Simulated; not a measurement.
**Geometry relaxation, with input and output: AlP (part 1 of 2)**

System: AlP (4 atoms in the cell).
Method: DFT, PBE, PAW with the program's default frozen-core files, scalar-relativistic, no spin polarisation.

The structure was built on a prototype by a generator; it need not be a known phase. Its volume is 0.93 times that of the source entry. It belongs to a series of runs on one base structure; here: NiAs relaxed under pressure, PAW files. Figures and captions count atoms from 1; the log counts them from 0 in places.

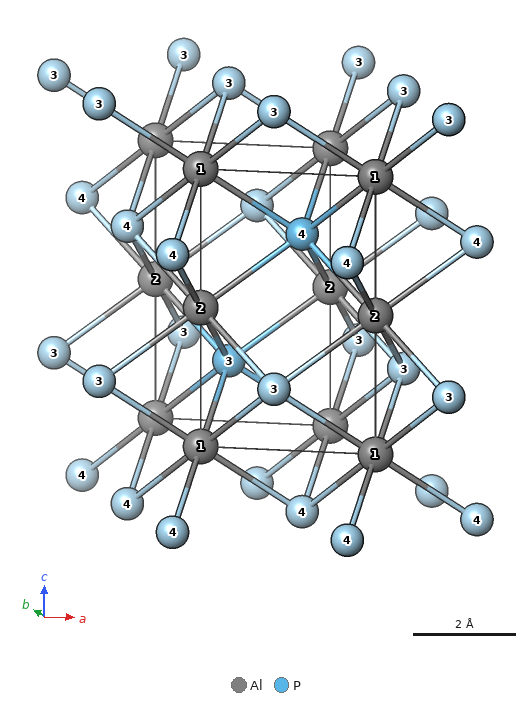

Fig. 1: The structure as given in the input (ball-and-stick view of the cell of the calculation, seen slightly off an axis; neighbours outside the cell are drawn fainter; atoms are numbered from 1 in the order of the input).

## The input
```yaml
crystal:
  lattice:
    - [3.5616622504, 0.0, 0.0]
    - [-1.7808311252, 3.0844899886, 0.0]
    - [0.0, 0.0, 5.5205764882]
  atoms:
    - { symbol: Al, position: [0.0, 0.0, 0.0] }
    - { symbol: Al, position: [0.0, 0.0, 0.5] }
    - { symbol: P, position: [0.3333333333, 0.6666666667, 0.25] }
    - { symbol: P, position: [0.6666666667, 0.3333333333, 0.75] }
kpoints:
  mp_grid: { grid: [11, 11, 6] }
scf:
  occupations: { method: fermi_dirac, width: 0.08 }
hamiltonian:
  xc: pbe
  pseudopotentials: { kind: paw }
output:
  forces: true
  stress: true
  eigenvalues: true
  write_density: true
  write_potential: true
  elf: true
  volumetric_format: npy
relax:
  f_tol: 0.005
  max_steps: 40
  cell: { p_target: 8.7, stress_tol: 0.03 }
```

Run on 1 thread of Arm Neoverse V2, 112 GiB of memory available, shared host.

Command:
```bash
dft run input.yaml --threads 1 --pin off --max-ram 3584MiB --backend cpu --events-out ev --progress --plain --runs-dir out
```

## What the program printed
```
Engine: dft, aarch64-unknown-linux-gnu
Pseudopotentials: kind: paw
Pseudopotential: Al, paw, valence charge 3, recommended cutoff 420 eV (normal), Al.paw
Pseudopotential: P, paw, valence charge 5, recommended cutoff 420 eV (normal), P.paw
Functional definition: PBE
  parameter kappa = 0.804
  parameter beta = 0.06672455060314922
  exchange = pbe_x(kappa = kappa, mu = beta*pi^2/3)
  correlation = pbe_c(beta = beta)
Crystal: 4 atoms, lattice volume = 60.649 Å³
Basis set: ecut = 420 eV, 1153 PW (Γ), exchange–correlation on 48×48×80 points (8 copies of the dense FFT grid, shifted against one another)
Bands: 12, of which v1, the nominal top of the filled ones, is band 8 counted from 1 (7 counted from 0)
Symmetry: 24 space group operations
Space group: P63/mmc (ITA 194), of the structure as read, at distance tolerance 3.9e-5 Å
k-points: 64 of 726
Non-local potential: Al, projectors of the file, l = 0: 2, l = 1: 2, l = 2: 1
Non-local potential: P, projectors of the file, l = 0: 2, l = 1: 2, l = 2: 2
PAW form: soft (Blöchl's): semilocal exchange-correlation on the pseudo side does not see the compensation charge
PAW one-centre angular grid: Al, 110 points (default); XC on 64 Gauss nodes
PAW one-centre angular grid: P, 110 points (default); XC on 64 Gauss nodes
Initial density: superposition of atomic densities (neutral atoms: chi_scale 0, normalization atom), corrected by the library's trained network
Initial wavefunctions: pseudopotential atomic-orbital guess
Functional: x = pbe(κ = 0.804, μ = 0.2195149727645171), c = pbe(β = 0.06672455060314922)
SCF iter   1: F=—  HF=-2587.768171 eV  |F-HF|=—  |Δ(HF+E_count)|=         —  Δρ=2.16e-3  dr2=1.86e-3  ethr=1.77e-3  ⟨swp⟩=6.5  Hψ=5625  notcnv=0
preconditioner: auto → none  [metal: Δε(μ)=0.027 eV  Ē_g=8.854 eV  σ=0.080 eV  W_gap=0.08  n_scr=8 (ndim 8)  ℏωp=19.1 eV  f_vac=0.000  D(μ)=0.60/eV (n_scr^D=2)  sad-step TF]
SCF iter   2: F=—  HF=-2587.768429 eV  |F-HF|=—  |Δ(HF+E_count)|=   2.58e-4  Δρ=1.32e-3  dr2=7.59e-4  ethr=1.16e-5  ⟨swp⟩=2.2  Hψ=1577  notcnv=0
SCF iter   3: F=—  HF=-2587.768505 eV  |F-HF|=—  |Δ(HF+E_count)|=   7.61e-5  Δρ=3.62e-4  dr2=1.30e-4  ethr=4.75e-6  ⟨swp⟩=2.0  Hψ=1269  notcnv=0
SCF iter   4: F=—  HF=-2587.768460 eV  |F-HF|=—  |Δ(HF+E_count)|=   4.56e-5  Δρ=1.02e-4  dr2=8.41e-6  ethr=8.12e-7  ⟨swp⟩=2.4  Hψ=1286  notcnv=0
SCF iter   5: F=—  HF=-2587.768399 eV  |F-HF|=—  |Δ(HF+E_count)|=   6.04e-5  Δρ=3.14e-5  dr2=9.53e-7  ethr=5.26e-8  ⟨swp⟩=2.0  Hψ=1266  notcnv=0
SCF iter   6: F=-2587.768399 eV  HF=-2587.768399 eV  |F-HF|=6.18e-8  |Δ(HF+E_count)|=   2.37e-7  Δρ=9.71e-6  dr2=9.22e-8  ethr=6.25e-10  ⟨swp⟩=6.8  Hψ=5604  notcnv=0
SCF 1 converged in 6 iterations: F = -2587.768399 eV  dr2 = 9.22e-8
  greatest PAW one-centre occupation: 0.789 electrons in one spin orbital (limit 2), on the P atom at site 3 (counted from 0), in its partial waves of l = 0
relax step   1: F+E_penalty+E_count = -2587.76839916 eV  Δ(F+E_penalty+E_count) = +0.000e0 eV  max|allowed force component| = 3.701e-16 eV/Å  Δτ_max = 0.0000 Å  P = +8.481 GPa  Ω = 60.649 Å³  (6 SCF iters, dr2 threshold 1.00e-7 eV, accepted)
Crystal: 4 atoms, lattice volume = 60.451 Å³
Basis set: ecut = 420 eV, 1165 PW (Γ), exchange–correlation on 48×48×80 points (8 copies of the dense FFT grid, shifted against one another)
Initial density: handed on by an earlier stage of this run
Initial wavefunctions: those handed on with the density
iter 1 solved again at ethr=1.80e-5 eV; its pass at ethr=3.10e-3 eV (dr2=2.88e-3 eV) is discarded
SCF iter   1: F=—  HF=-2587.783462 eV  |F-HF|=—  |Δ(HF+E_count)|=         —  Δρ=2.32e-3  dr2=2.94e-3  ethr=1.80e-5  ⟨swp⟩=1.3  Hψ=6221  notcnv=0
preconditioner: auto → none  [metal: Δε(μ)=0.043 eV  Ē_g=8.864 eV  σ=0.080 eV  W_gap=0.13  n_scr=8 (ndim 8)  ℏωp=19.1 eV  f_vac=0.000  D(μ)=0.67/eV (n_scr^D=2)]
SCF iter   2: F=—  HF=-2587.783084 eV  |F-HF|=—  |Δ(HF+E_count)|=   3.78e-4  Δρ=1.01e-3  dr2=4.02e-4  ethr=1.80e-5  ⟨swp⟩=2.1  Hψ=1248  notcnv=0
SCF iter   3: F=—  HF=-2587.783131 eV  |F-HF|=—  |Δ(HF+E_count)|=   4.72e-5  Δρ=2.88e-4  dr2=3.45e-5  ethr=2.51e-6  ⟨swp⟩=1.1  Hψ=797  notcnv=0
SCF iter   4: F=—  HF=-2587.783125 eV  |F-HF|=—  |Δ(HF+E_count)|=   6.55e-6  Δρ=3.93e-5  dr2=5.17e-7  ethr=2.16e-7  ⟨swp⟩=2.0  Hψ=1281  notcnv=0
SCF iter   5: F=-2587.783125 eV  HF=-2587.783125 eV  |F-HF|=8.09e-10  |Δ(HF+E_count)|=   2.45e-7  Δρ=3.20e-6  dr2=4.41e-9  ethr=2.50e-9  ⟨swp⟩=9.3  Hψ=5525  notcnv=0
SCF 2 converged in 5 iterations: F = -2587.783125 eV  dr2 = 4.41e-9
relax step   2: F+E_penalty+E_count = -2587.78312491 eV  Δ(F+E_penalty+E_count) = -1.473e-2 eV  max|allowed force component| = 5.181e-16 eV/Å  Δτ_max = 0.0000 Å  P = +8.724 GPa  Ω = 60.451 Å³  energy of the carried Pulay correction = +1.332e-5 eV  (5 SCF iters, dr2 threshold 4.00e-7 eV, accepted)
Crystal: 4 atoms, lattice volume = 60.486 Å³
iter 1 solved again at ethr=4.34e-7 eV; its pass at ethr=3.10e-3 eV (dr2=6.95e-5 eV) is discarded
SCF iter   1: F=—  HF=-2587.785990 eV  |F-HF|=—  |Δ(HF+E_count)|=         —  Δρ=3.61e-4  dr2=6.19e-5  ethr=4.34e-7  ⟨swp⟩=2.5  Hψ=5841  notcnv=0
preconditioner: auto → none  [metal: Δε(μ)=0.075 eV  Ē_g=8.862 eV  σ=0.080 eV  W_gap=0.23  n_scr=8 (ndim 8)  ℏωp=19.1 eV  f_vac=0.000  D(μ)=0.67/eV (n_scr^D=2)]
SCF iter   2: F=—  HF=-2587.785968 eV  |F-HF|=—  |Δ(HF+E_count)|=   2.20e-5  Δρ=1.66e-4  dr2=1.07e-5  ethr=3.87e-7  ⟨swp⟩=2.0  Hψ=1109  notcnv=0
SCF iter   3: F=—  HF=-2587.785969 eV  |F-HF|=—  |Δ(HF+E_count)|=   1.37e-6  Δρ=3.49e-5  dr2=6.72e-7  ethr=6.67e-8  ⟨swp⟩=2.0  Hψ=1079  notcnv=0
SCF iter   4: F=-2587.785969 eV  HF=-2587.785969 eV  |F-HF|=4.37e-9  |Δ(HF+E_count)|=   3.20e-8  Δρ=6.03e-6  dr2=1.35e-8  ethr=2.50e-9  ⟨swp⟩=9.0  Hψ=5709  notcnv=0
SCF 3 converged in 4 iterations: F = -2587.785969 eV  dr2 = 1.35e-8
relax step   3: F+E_penalty+E_count = -2587.78596919 eV  Δ(F+E_penalty+E_count) = -2.844e-3 eV  max|allowed force component| = 3.701e-16 eV/Å  Δτ_max = 0.0000 Å  P = +8.674 GPa  Ω = 60.486 Å³  energy of the carried Pulay correction = +1.041e-5 eV  (4 SCF iters, dr2 threshold 4.00e-7 eV, accepted)
Crystal: 4 atoms, lattice volume = 60.478 Å³
iter 1 solved again at ethr=3.23e-10 eV; its pass at ethr=3.10e-3 eV (dr2=5.16e-8 eV) is discarded
SCF iter   1: F=—  HF=-2587.785521 eV  |F-HF|=—  |Δ(HF+E_count)|=         —  Δρ=7.97e-6  dr2=5.23e-8  ethr=3.23e-10  ⟨swp⟩=2.5  Hψ=5817  notcnv=0
preconditioner: auto → none  [metal: Δε(μ)=0.075 eV  Ē_g=8.863 eV  σ=0.080 eV  W_gap=0.23  n_scr=8 (ndim 8)  ℏωp=19.1 eV  f_vac=0.000  D(μ)=0.67/eV (n_scr^D=2)]
SCF iter   2: F=-2587.785504 eV  HF=-2587.785504 eV  |F-HF|=1.36e-9  |Δ(HF+E_count)|=   1.75e-5  Δρ=2.56e-6  dr2=2.66e-9  ethr=1.90e-11  ⟨swp⟩=5.7  Hψ=4484  notcnv=0
SCF 4 converged in 2 iterations: F = -2587.785504 eV  dr2 = 2.66e-9
relax step   4: F+E_penalty+E_count = -2587.78550385 eV  Δ(F+E_penalty+E_count) = +4.653e-4 eV  max|allowed force component| = 5.921e-16 eV/Å  Δτ_max = 0.0000 Å  P = +8.693 GPa  Ω = 60.478 Å³  energy of the carried Pulay correction = +1.236e-5 eV  (2 SCF iters, dr2 threshold 3.05e-9 eV, accepted)
Initial wavefunctions: pseudopotential atomic-orbital guess (no wavefunctions were taken with the density)
iter 1 solved again at ethr=1.87e-7 eV; its pass at ethr=3.10e-3 eV (dr2=2.99e-5 eV) is discarded
SCF iter   1: F=—  HF=-2587.785646 eV  |F-HF|=—  |Δ(HF+E_count)|=         —  Δρ=2.84e-5  dr2=4.40e-8  ethr=1.87e-7  ⟨swp⟩=3.1  Hψ=7935  notcnv=0
SCF iter   2: F=—  HF=-2587.785629 eV  |F-HF|=—  |Δ(HF+E_count)|=   1.76e-5  Δρ=1.46e-5  dr2=1.24e-8  ethr=2.75e-10  ⟨swp⟩=2.0  Hψ=1290  notcnv=0
SCF iter   3: F=—  HF=-2587.785629 eV  |F-HF|=—  |Δ(HF+E_count)|=   1.50e-7  Δρ=1.49e-6  dr2=1.79e-9  ethr=7.72e-11  ⟨swp⟩=2.0  Hψ=1282  notcnv=0
SCF iter   4: F=—  HF=-2587.785629 eV  |F-HF|=—  |Δ(HF+E_count)|=  3.82e-10  Δρ=4.06e-7  dr2=9.60e-11  ethr=1.12e-11  ⟨swp⟩=2.8  Hψ=1330  notcnv=0
SCF iter   5: F=—  HF=-2587.785629 eV  |F-HF|=—  |Δ(HF+E_count)|=  9.09e-13  Δρ=2.21e-7  dr2=2.50e-11  ethr=1.00e-12  ⟨swp⟩=6.0  Hψ=3997  notcnv=0
SCF iter   6: F=-2587.785629 eV  HF=-2587.785629 eV  |F-HF|=9.09e-13  |Δ(HF+E_count)|=  1.82e-12  Δρ=2.21e-8  dr2=1.76e-13  ethr=1.00e-12  ⟨swp⟩=5.0  Hψ=3070  notcnv=0
SCF 5 converged in 6 iterations: F = -2587.785629 eV  dr2 = 1.76e-13
relax step   5: F+E_penalty+E_count = -2587.78562895 eV  Δ(F+E_penalty+E_count) = -1.251e-4 eV  max|allowed force component| = 5.551e-16 eV/Å  Δτ_max = 0.0000 Å  P = +8.697 GPa  Ω = 60.478 Å³  stress off target by 1.76e-2 GPa  SCF on the basis re-selected at this cell (its energy is not comparable with the rows above)  (6 SCF iters)
```

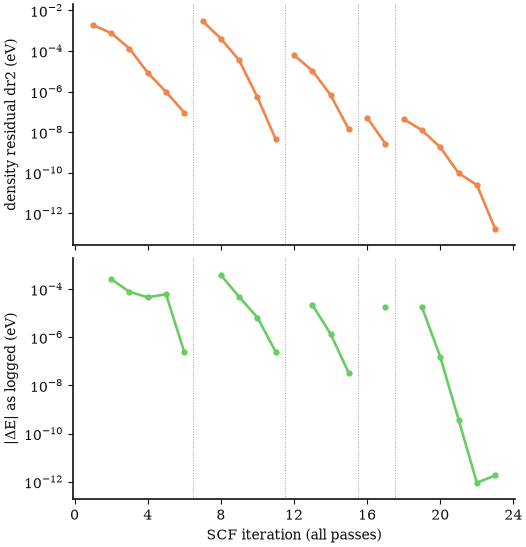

Fig. 2: Convergence of the self-consistent field: density residual dr2 and size of the energy change against the SCF iteration. The dotted lines part the SCF passes of the relaxation: geometry steps, rejected trials and re-solves on a re-selected basis. The 5 passes take 2 to 6 iterations each, 23 in all.

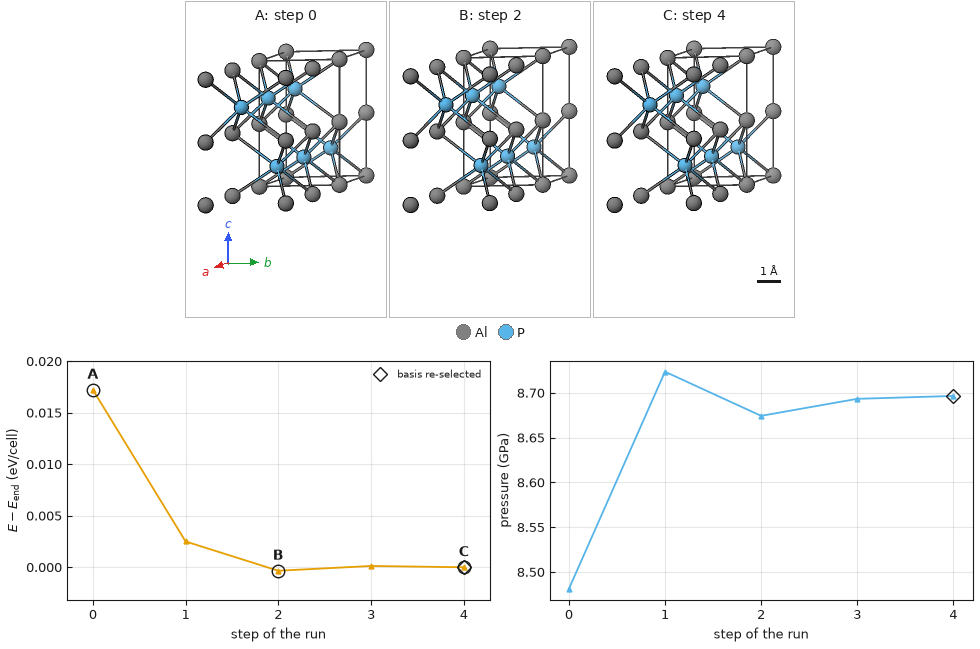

Fig. 3: Frames of the relaxation (ball-and-stick view of the cell of the calculation, repeated 3 × 1 × 1, seen slightly off an axis) above the curves, on which the letters mark them (the first geometry is step 0 here and step 1 in the log).

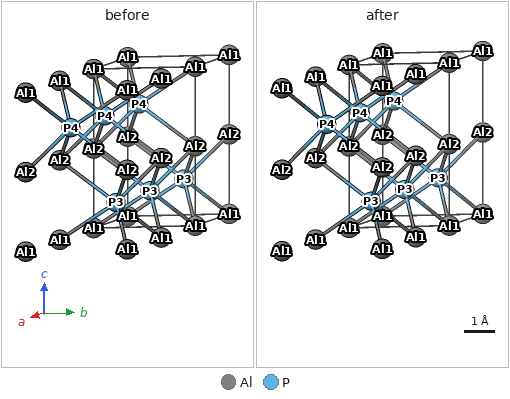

Fig. 4: Before (left) and after (right) the relaxation, at one scale (ball-and-stick view of the cell of the calculation, repeated 3 × 1 × 1, seen slightly off an axis). No atom moves by more than 0.005 Å relative to the cell. Cell: a = b 3.562 → 3.514 Å (−1.3 %), c 5.521 → 5.656 Å (+2.5 %). Volume −0.3 %. Among the angles that change: Al1–P3–Al2 67.7° → 69.8°. The space group stays P6_3/mmc (No. 194). The energy falls by 17.1 meV per cell of the calculation in 3 geometry steps. All forces vanish by symmetry, so only the cell relaxes. Pressure: 8.48 GPa at the start and 8.70 GPa at the end. A last SCF at the same geometry on a re-selected plane-wave basis shifts the energy by −0.1 meV per cell of the calculation. (Atoms are counted from 1 in the order of the input.)

Run time: the run behind this (4 atoms in its input) took 14 s of wall time on one thread of Arm Neoverse V2. The machine was shared, so the time is rough. The program was a development build.
